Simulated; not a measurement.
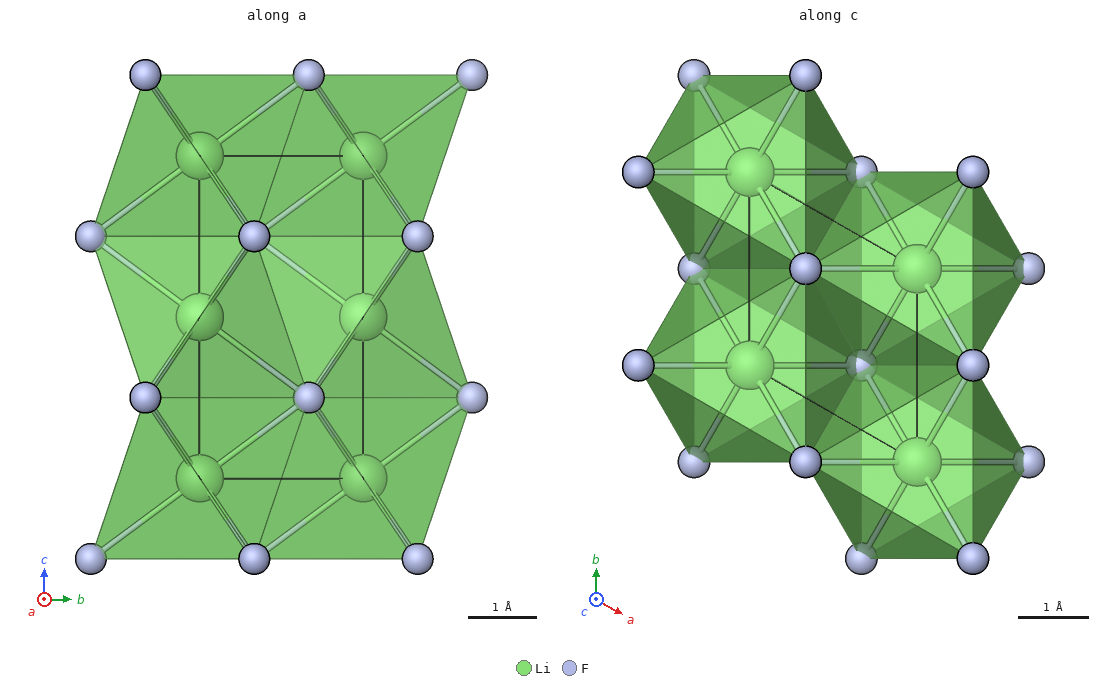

Structure drawing (polyhedral), viewed along the a axis and along the c axis. The wireframe shows the conventional unit cell. A few atoms beyond the faces are included.

LiF, space group P6_3/mmc (No. 194), a = 2.78 Å, b = 2.78 Å, c = 4.75 Å, α = 90.00°, β = 90.00°, γ = 120.00°.

All computed values are from DFT, HSE06, plane waves, PAW. Settings: plane waves up to 420 eV, a 9×9×4 k-point mesh, no spin polarisation.

> How large a gap does the method give, if there is one?

An insulator at this level, with a gap of 11.64 eV, direct.

> Would the cell expand or shrink if it could?

The computed pressure is 1.8 GPa (compressed: it would expand). The stress isn't hydrostatic: its largest component is 2.8 GPa in size.

The structure was taken from a structure type filled with these elements by a generator (whether the compound takes this form wasn't checked). The cell was then strained or its atoms displaced on purpose. It went into a calculation with the program.

The HSE06 single point behind this (4 atoms in its input) needed 57 s of wall time on 4 threads (processor not recorded). The command was `dft run input.yaml --threads 4 --pin off --max-ram 3686MiB --backend cpu --events-out ev --progress --plain --runs-dir out`. The program was a development build.
